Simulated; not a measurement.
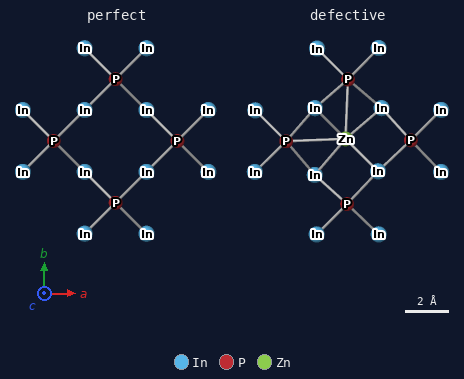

Left: perfect InP. Right: the same region with one point defect, after relaxing the atoms in a supercell of 64 sites. Style: ball-and-stick. Shown: the atoms within 5.4 Å of one point, in a slice 3.4 Å thick across the line of sight, along the c axis.

Level of theory: DFT, PBEsol, PAW, plane waves. Set-up: plane-wave cutoff 420 eV; k-point mesh 1 × 1 × 1; mesh shifted by (0.25, 0.25, 0.25); no spin polarisation. Fermi-Dirac smearing of 0.01 eV. The axes drawn are those of the host's conventional cell.

Question: Which defect is it?

Answer: An extra zinc atom is put between the host's atoms (an interstitial).

The charge state of the cell is 0.

Question: What does the relaxation do around it?

Answer: The Zn atom starts with 4 In at 2.54 to 2.55 Å, 6 P at 2.94 Å around its place and ends with 4 In at 2.68 Å, 6 P at 2.82 to 3.11 Å. Of the host's atoms, an indium atom moves furthest from its site, by 0.20 Å. The Zn atom itself moves about 0.18 Å from where it was put, the exact value depending on how a shift of the host is counted.

The PBEsol relaxation behind this (65 atoms in its input) took 6.2 s (wall time) on one NVIDIA GB200 GPU, with 8 threads of Arm Neoverse V2. Launch command: `dft run in.yaml --threads 8 --pin off --max-ram 118750MiB --runs-dir r --events-out ev --progress --plain --backend cuda --devices 0, --max-vram 170GiB`. The machine was shared, and the program was a development build.
